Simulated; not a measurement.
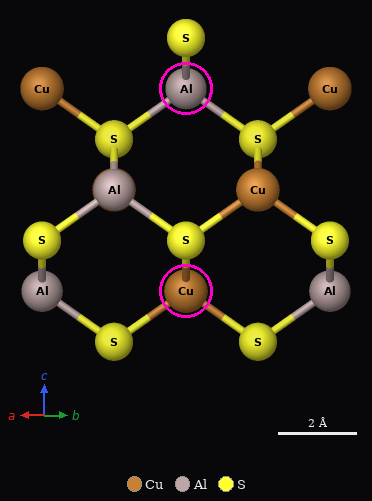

Perfect AlCuS₂. Style: ball-and-stick. Shown: the atoms within 5.4 Å of one point, in a slice 5.0 Å thick across the line of sight, along [110].

The calculation used DFT, PBEsol, PAW, plane waves. (plane-wave cutoff 420 eV; k-point mesh 1 × 1 × 1; mesh shifted by (0.25, 0.25, 0.25); no spin polarisation) Fermi-Dirac smearing of 0.01 eV. The axes drawn are those of the host's conventional cell.

An aluminium atom is replaced by copper and a copper atom is replaced by aluminium, the two sites 5.2 Å apart at the ringed places, in charge state 0. The supercell has 64 sites, and the atoms are relaxed at the host's cell.

Predict the relaxed surroundings of the defect.

In the host the Al atom has 4 S at 2.27 Å; the Cu atom ends with 4 S at 2.24 to 2.25 Å. In the host the Cu atom has 4 S at 2.27 Å; the Al atom ends with 4 S at 2.29 Å. Of the host's atoms, an aluminium atom moves furthest from its site, by 0.18 Å.

The relaxed defect, seen from the same direction:

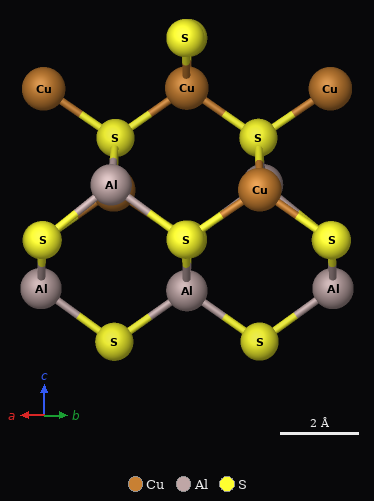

Time and hardware: the PBEsol relaxation behind this (64 atoms in its input) took 11 s of wall time on one NVIDIA GB300 GPU, with 8 threads of Arm Neoverse V2. The machine was shared with other jobs. The program was a development build.
